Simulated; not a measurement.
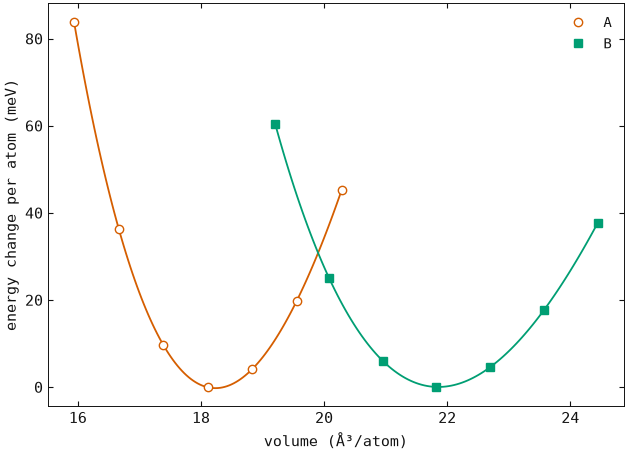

The figure compares two calculations of the energy against volume, each curve from its own zero. The first is for Ge, space group Fm-3m (No. 225).

The cell holds 1 atom.

Computed with an electronic-structure code: plane-wave DFT, scalar-relativistic PAW made under PBE with cores redone for the functional, no dispersion; the given relaxed cell is scaled uniformly, energy at zero smearing counts from the unscaled cell, pressure at the given Fermi-Dirac smearing is positive in compression. Level: BLYP, no spin polarisation.

wave cutoff 420 eV; smearing width 0.1 eV; k mesh 14×14×14.

In the second, the level changes from BLYP to LDA, each curve being scaled from that level's own relaxed cell. The second calculation uses k mesh 15×15×15.

Question: Which of A and B is the second calculation, and what did the change do?

Answer: A. The equilibrium volume falls from 21.85 to 18.23 Å³/atom (−17 %) and the bulk modulus rises from 47.9 to 75.1 GPa (+57 %). As usual, the local density approximation binds more tightly than this gradient-corrected functional.

V0 and the bulk modulus come from third-order Birch–Murnaghan fits.

Timing: 14 timed runs behind this took 0.45 to 1.3 s of wall time each (median 0.85 s), on 2 threads of Arm Neoverse V1 (where recorded). Some hosts were shared, so the times are rough. The program was a development build.
